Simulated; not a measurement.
**PtS$_{2}$: one change and its effect**

System: PtS$_{2}$ (R-3m, 3 atoms in the cell).
Method of run A: independent-particle optics of PBE bands, plane waves, PAW, no spin polarisation.

The structure was built on a prototype by a generator. The geometry comes from this level: r2scan-rvv10. Text and figures count atoms from 1; the logs count them from 0 in places.

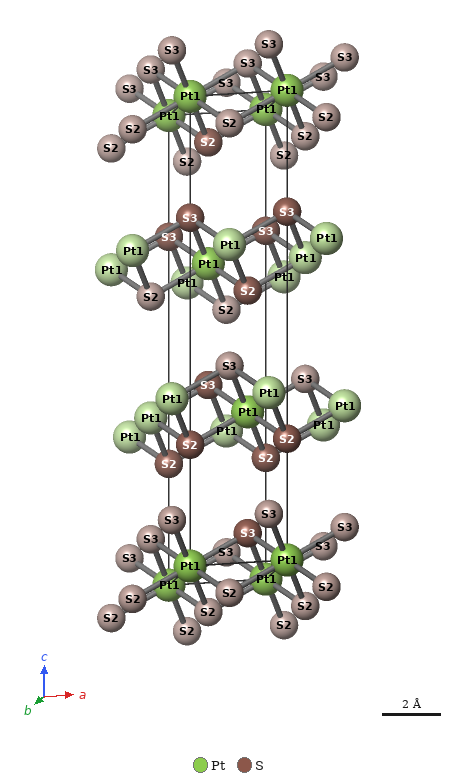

Fig. 1: The input geometry (ball-and-stick view of the cell 3 times as large as that of the calculation, set on its symmetry axes, seen at an oblique angle; neighbours outside the cell are drawn fainter; atoms are numbered from 1 in the order of the input). Near neighbours in the crystal (not all of them lie inside the picture): Pt has 6 S at 2.39 Å; S has 3 Pt at 2.39 Å.

### Input file, run A
```yaml
crystal:
  lattice:
    - [1.7644429032, 1.0187015851, 5.5230462059]
    - [-1.7644429032, 1.0187015851, 5.5230462059]
    - [0.0, -2.0374031703, 5.5230462059]
  atoms:
    - { symbol: Pt, position: [0.0, 0.0, 0.0] }
    - { symbol: S, position: [0.2583047869, 0.2583047869, 0.2583047869] }
    - { symbol: S, position: [0.7416952131, 0.7416952131, 0.7416952131] }
kpoints:
  mp_grid: { grid: [8, 8, 8] }
hamiltonian:
  xc: pbe
scf:
  occupations: { method: fixed }
output:
  optics: { e_range: [0, 12], de: 0.05, sigma: 0.1, bands: auto }
```

Command:
```bash
dft run input.yaml --threads 4 --pin off --max-ram 3686MiB --backend cpu --events-out ev --progress --plain --runs-dir out
```

Hardware: 4 threads of Intel Xeon @ 2.60GHz (Ice Lake), 24 GiB of memory available, shared host.

### Output, shortened to warnings, some set-up lines, iterations and results (run A)
```
Basis set: ecut = 420 eV, 1171 PW (Γ), FFT grids on a1−a3, a2−a3, a3
Symmetry: 12 space group operations
k-points: 65 of 512
Initial density: superposition of atomic densities (neutral atoms: chi_scale 0, normalization atom), corrected by the library's trained network
[...]
SCF iter   1: F=—  HF=-14328.201760 eV  |F-HF|=—  |Δ(HF+E_count)|=         —  Δρ=2.59e-3  dr2=4.03e-3  ethr=1.77e-3  ⟨swp⟩=4.9  Hψ=5461  notcnv=0  defer=128
SCF iter   2: F=—  HF=-14328.202378 eV  |F-HF|=—  |Δ(HF+E_count)|=   6.18e-4  Δρ=1.89e-3  dr2=2.44e-3  ethr=1.34e-5  ⟨swp⟩=2.6  Hψ=2643  notcnv=0  defer=130
SCF iter   3: F=—  HF=-14328.202269 eV  |F-HF|=—  |Δ(HF+E_count)|=   1.10e-4  Δρ=1.06e-3  dr2=7.80e-4  ethr=8.12e-6  ⟨swp⟩=2.1  Hψ=1807  notcnv=0  defer=130
SCF iter   4: F=—  HF=-14328.202305 eV  |F-HF|=—  |Δ(HF+E_count)|=   3.65e-5  Δρ=4.98e-4  dr2=9.80e-5  ethr=2.60e-6  ⟨swp⟩=2.1  Hψ=1672  notcnv=0  defer=130
SCF iter   5: F=—  HF=-14328.202371 eV  |F-HF|=—  |Δ(HF+E_count)|=   6.59e-5  Δρ=1.38e-4  dr2=5.06e-6  ethr=3.27e-7  ⟨swp⟩=2.2  Hψ=1734  notcnv=0  defer=62
SCF iter   6: F=—  HF=-14328.202384 eV  |F-HF|=—  |Δ(HF+E_count)|=   1.25e-5  Δρ=2.31e-5  dr2=1.80e-7  ethr=1.69e-8  ⟨swp⟩=2.0  Hψ=1868  notcnv=0
SCF iter   7: F=—  HF=-14328.202386 eV  |F-HF|=—  |Δ(HF+E_count)|=   2.10e-6  Δρ=1.94e-6  dr2=1.52e-9  ethr=6.01e-10  ⟨swp⟩=2.0  Hψ=1948  notcnv=0
SCF iter   8: F=—  HF=-14328.202386 eV  |F-HF|=—  |Δ(HF+E_count)|=   6.11e-9  Δρ=2.81e-7  dr2=2.86e-11  ethr=5.07e-12  ⟨swp⟩=2.2  Hψ=2209  notcnv=0
SCF iter   9: F=-14328.202386 eV  HF=-14328.202386 eV  |F-HF|=7.28e-12  |Δ(HF+E_count)|=  7.28e-11  Δρ=3.27e-8  dr2=3.06e-13  ethr=1.00e-12  ⟨swp⟩=4.3  Hψ=4260  notcnv=0
SCF 1 converged in 9 iterations: F = -14328.202386 eV  dr2 = 3.06e-13
NSCF: frozen V_eff on 65 k-points
Optics k sum: 0 of 65 k-points
Optics k sum: 4 of 65 k-points
Optics k sum: 7 of 65 k-points
Optics k sum: 10 of 65 k-points
Optics k sum: 13 of 65 k-points
Optics k sum: 17 of 65 k-points
Optics k sum: 20 of 65 k-points
Optics k sum: 23 of 65 k-points
Optics k sum: 26 of 65 k-points
Optics k sum: 30 of 65 k-points
Optics k sum: 33 of 65 k-points
Optics k sum: 36 of 65 k-points
Optics k sum: 39 of 65 k-points
Optics k sum: 43 of 65 k-points
Optics k sum: 46 of 65 k-points
Optics k sum: 49 of 65 k-points
Optics k sum: 52 of 65 k-points
Optics k sum: 56 of 65 k-points
Optics k sum: 59 of 65 k-points
Optics k sum: 62 of 65 k-points
Optics k sum: 65 of 65 k-points
Optics k sum: 0 of 65 k-points
Optics k sum: 4 of 65 k-points
Optics k sum: 7 of 65 k-points
Optics k sum: 10 of 65 k-points
Optics k sum: 13 of 65 k-points
Optics k sum: 17 of 65 k-points
Optics k sum: 20 of 65 k-points
Optics k sum: 23 of 65 k-points
Optics k sum: 26 of 65 k-points
Optics k sum: 30 of 65 k-points
Optics k sum: 33 of 65 k-points
Optics k sum: 36 of 65 k-points
Optics k sum: 39 of 65 k-points
Optics k sum: 43 of 65 k-points
Optics k sum: 46 of 65 k-points
Optics k sum: 49 of 65 k-points
Optics k sum: 52 of 65 k-points
Optics k sum: 56 of 65 k-points
Optics k sum: 59 of 65 k-points
Optics k sum: 62 of 65 k-points
Optics k sum: 65 of 65 k-points
NSCF: frozen V_eff on 1 k-points
NSCF: frozen V_eff on 1 k-points
NSCF: frozen V_eff on 1 k-points
[...]
```

Run B used a changed input.

### The two runs side by side

```tsv
quantity	run A	run B
outcome	converged	converged
free energy per atom (eV)	−4776.0675	−4783.2515
gap on the mesh (eV)	1.06	1.22
SCF iterations	9	10
irreducible k-points	65	65
plane waves at Γ	1171	1509
wall time (shared host)	31 s	46 s
```

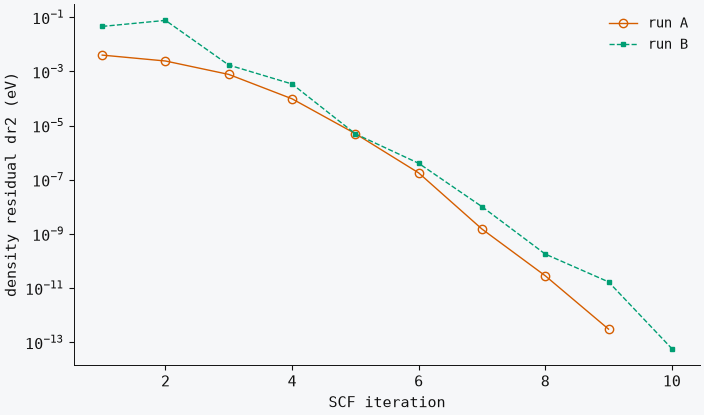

Fig. 2: Convergence of the two runs: density residual dr2 against the SCF iteration. Run A takes 9 iterations in all, and run B takes 10.

What was changed in the input?

The change (lines with − go, lines with + come):
```diff
-  xc: pbe
+  xc: r2scan
```

The total energies belong to different methods, so their difference says nothing on which is more stable or more accurate. The gap on the mesh goes from 1.06 to 1.22 eV. The functional changes from PBE to r2SCAN. The SCF takes 10 iterations against 9. The default cutoff goes from 420 to 500 eV with the change. The plane waves at Γ go from 1171 to 1509. On the same kind of shared host run B took about 1.5 times as long.

### Output, shortened to warnings, some set-up lines, iterations and results (run B)
```
Basis set: ecut = 500 eV, 1509 PW (Γ), FFT grids on a1−a3, a2−a3, a3, exchange–correlation on 108×108×180 points (64 copies of the dense FFT grid, shifted against one another)
Symmetry: 12 space group operations
k-points: 65 of 512
Initial density: superposition of atomic densities (neutral atoms: chi_scale 0, normalization atom), corrected by the library's trained network
[...]
SCF iter   1: F=—  HF=-14349.719688 eV  |F-HF|=—  |Δ(HF+E_count)|=         —  Δρ=8.60e-3  dr2=4.62e-2  dr2_τ=8.85e-2  ethr=1.77e-3  ⟨swp⟩=5.0  Hψ=5511  notcnv=0  defer=130
SCF iter   2: F=—  HF=-14349.767217 eV  |F-HF|=—  |Δ(HF+E_count)|=   4.75e-2  Δρ=9.41e-3  dr2=7.72e-2  dr2_τ=1.02e-2  ethr=1.54e-4  ⟨swp⟩=3.3  Hψ=2655  notcnv=0  defer=130
SCF iter   3: F=—  HF=-14349.753713 eV  |F-HF|=—  |Δ(HF+E_count)|=   1.35e-2  Δρ=3.03e-3  dr2=1.73e-3  dr2_τ=1.84e-4  ethr=1.54e-4  ⟨swp⟩=2.3  Hψ=1839  notcnv=0  defer=130
SCF iter   4: F=—  HF=-14349.754557 eV  |F-HF|=—  |Δ(HF+E_count)|=   8.44e-4  Δρ=5.32e-4  dr2=3.45e-4  dr2_τ=1.85e-5  ethr=5.78e-6  ⟨swp⟩=2.1  Hψ=2147  notcnv=0  defer=130
SCF iter   5: F=—  HF=-14349.754464 eV  |F-HF|=—  |Δ(HF+E_count)|=   9.33e-5  Δρ=1.16e-4  dr2=4.98e-6  dr2_τ=8.46e-7  ethr=1.15e-6  ⟨swp⟩=2.0  Hψ=1820  notcnv=0  defer=130
SCF iter   6: F=—  HF=-14349.754465 eV  |F-HF|=—  |Δ(HF+E_count)|=   9.80e-7  Δρ=3.79e-5  dr2=4.07e-7  dr2_τ=3.42e-8  ethr=1.66e-8  ⟨swp⟩=2.5  Hψ=2007  notcnv=0  defer=4
SCF iter   7: F=—  HF=-14349.754462 eV  |F-HF|=—  |Δ(HF+E_count)|=   2.98e-6  Δρ=5.36e-6  dr2=1.02e-8  dr2_τ=4.18e-9  ethr=1.36e-9  ⟨swp⟩=2.6  Hψ=2174  notcnv=0
SCF iter   8: F=—  HF=-14349.754462 eV  |F-HF|=—  |Δ(HF+E_count)|=   4.47e-9  Δρ=9.84e-7  dr2=1.81e-10  dr2_τ=4.79e-11  ethr=3.40e-11  ⟨swp⟩=2.1  Hψ=1918  notcnv=0
SCF iter   9: F=—  HF=-14349.754462 eV  |F-HF|=—  |Δ(HF+E_count)|=  3.31e-10  Δρ=2.04e-7  dr2=1.70e-11  dr2_τ=5.77e-12  ethr=1.00e-12  ⟨swp⟩=2.0  Hψ=1956  notcnv=0
SCF iter  10: F=-14349.754462 eV  HF=-14349.754462 eV  |F-HF|=5.46e-12  |Δ(HF+E_count)|=  1.82e-12  Δρ=1.38e-8  dr2=5.85e-14  dr2_τ=3.10e-14  ethr=1.00e-12  ⟨swp⟩=4.1  …
SCF 1 converged in 10 iterations: F = -14349.754462 eV  dr2 = 5.85e-14
NSCF: frozen V_eff on 65 k-points
Optics k sum: 0 of 65 k-points
Optics k sum: 4 of 65 k-points
Optics k sum: 7 of 65 k-points
Optics k sum: 10 of 65 k-points
Optics k sum: 13 of 65 k-points
Optics k sum: 17 of 65 k-points
Optics k sum: 20 of 65 k-points
Optics k sum: 23 of 65 k-points
Optics k sum: 26 of 65 k-points
Optics k sum: 30 of 65 k-points
Optics k sum: 33 of 65 k-points
Optics k sum: 36 of 65 k-points
Optics k sum: 39 of 65 k-points
Optics k sum: 43 of 65 k-points
Optics k sum: 46 of 65 k-points
Optics k sum: 49 of 65 k-points
Optics k sum: 52 of 65 k-points
Optics k sum: 56 of 65 k-points
Optics k sum: 59 of 65 k-points
Optics k sum: 62 of 65 k-points
Optics k sum: 65 of 65 k-points
Optics k sum: 0 of 65 k-points
Optics k sum: 4 of 65 k-points
Optics k sum: 7 of 65 k-points
Optics k sum: 10 of 65 k-points
Optics k sum: 13 of 65 k-points
Optics k sum: 17 of 65 k-points
Optics k sum: 20 of 65 k-points
Optics k sum: 23 of 65 k-points
Optics k sum: 26 of 65 k-points
Optics k sum: 30 of 65 k-points
Optics k sum: 33 of 65 k-points
Optics k sum: 36 of 65 k-points
Optics k sum: 39 of 65 k-points
Optics k sum: 43 of 65 k-points
Optics k sum: 46 of 65 k-points
Optics k sum: 49 of 65 k-points
Optics k sum: 52 of 65 k-points
Optics k sum: 56 of 65 k-points
Optics k sum: 59 of 65 k-points
Optics k sum: 62 of 65 k-points
Optics k sum: 65 of 65 k-points
NSCF: frozen V_eff on 1 k-points
NSCF: frozen V_eff on 1 k-points
NSCF: frozen V_eff on 1 k-points
[...]
```

For both runs: Spin–orbit coupling is left out, which matters for Pt.
